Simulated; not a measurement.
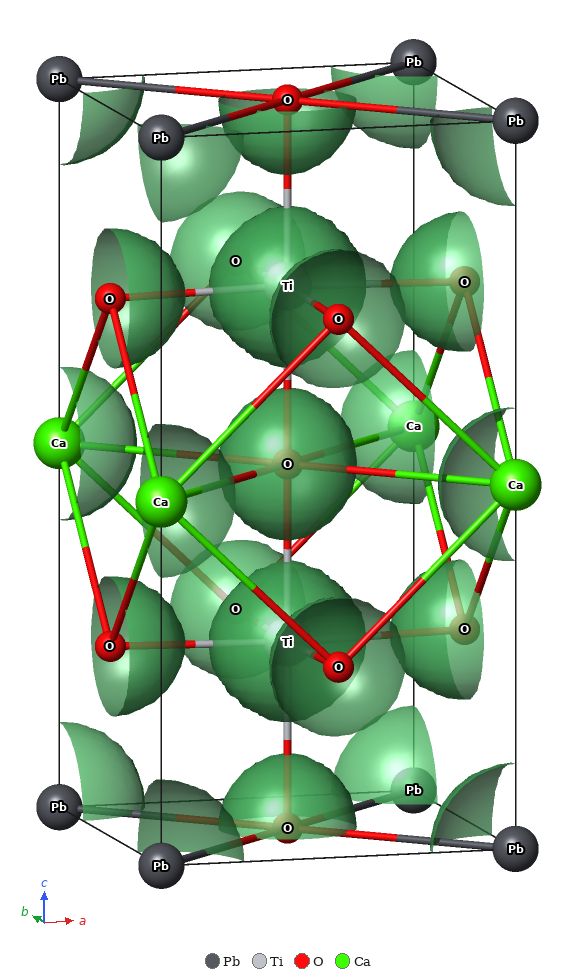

Figure. CaTi$_{2}$PbO$_{6}$. Isosurface of the valence charge density (pseudo) at 1 e/Å³ (green), seen slightly off an axis. Sticks mark near contacts.

Space group P4/mmm; a structure from a database of computed crystals, not necessarily the ambient phase; started from the cubic perovskite A host prototype, which need not be the ambient phase; computed pressure about 4 GPa in this cell.

All numbers below come from DFT, PBE with spin-orbit coupling, plane waves, PAW.

In a PAW calculation such maps are meaningful between the atoms, not at the nuclei.

Q: Which contacts does the surface bridge?

A: At this value the density breaks into separate islands; it holds about 70 % of the electrons treated as valence (semicore included). It bridges none of the near contacts. It is pinched off along the sampled Ti–O (1.91 Å), Ca–O (2.69 Å), Pb–O (2.75 Å) and Ti–O (1.99 Å) contacts. On the grid the lowest density along these lines, outside the cores, is 0.8 e/Å³ (Ti–O, 1.91 Å), 0.12 e/Å³ (Ca–O, 2.69 Å), 0.19 e/Å³ (Pb–O, 2.75 Å) and 0.64 e/Å³ (Ti–O, 1.99 Å).

Q: Metal or insulator at this level of theory?

A: It is gapped, with a Kohn–Sham gap of 2.0 eV on the k-point mesh, an upper bound to the gap of this method.

Run time: the run behind this (10 atoms in its input) took 58 s on 4 threads of Arm Neoverse V1, with a peak memory of 1.4 GiB. Command: `dft run input.yaml --threads 4 --pin off --max-ram 6451MiB --backend cpu --events-out ev --progress --plain --runs-dir out`. The machine was shared, and the program was a development build.
